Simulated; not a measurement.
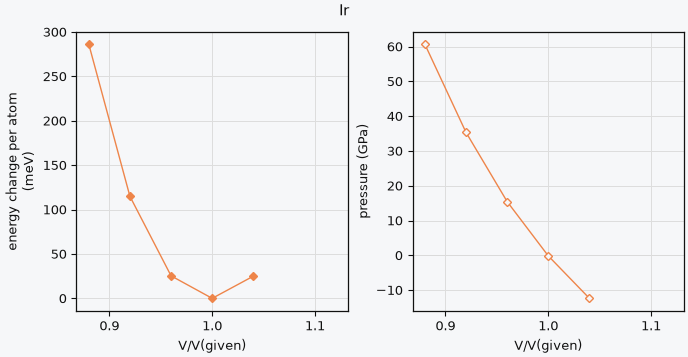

Plotted: energy change per atom and pressure against V/V(given) for Ir, space group P6_3/mmc (No. 194).

Cell as given: a = 2.739 Å, b = 2.739 Å, c = 8.950 Å, α = 90.00°, β = 90.00°, γ = 120.00°; 4 atoms.

Computed with an electronic-structure code: plane-wave DFT, scalar-relativistic PAW made under PBE with cores redone for the functional, no dispersion; the given relaxed cell is scaled uniformly, energy at zero smearing counts from the unscaled cell, pressure at the given Fermi-Dirac smearing is positive in compression. Level: PBE, no spin polarisation.

| setting | value |
| --- | --- |
| wave cutoff | 420 eV |
| smearing width | 0.1 eV |
| k mesh | 15×15×4 |

V(given) is 14.54 Å³/atom.

The points at V/V(given) 1.08 and 1.12 are left out of the plot. What values does the calculation give there?

```csv
V/V(given),energy change per atom (meV),pressure (GPa)
1.08,89,-21.88
1.12,184,-29.23
```

Run times: 7 timed runs behind this (PBE equation of state; inputs of 4 atoms) took 9.1 to 15 s of wall time each (median 9.8 s), on one thread of Intel Xeon Platinum 8259CL (Skylake/Cascade Lake). The hosts were shared with other jobs. The program was a development build.
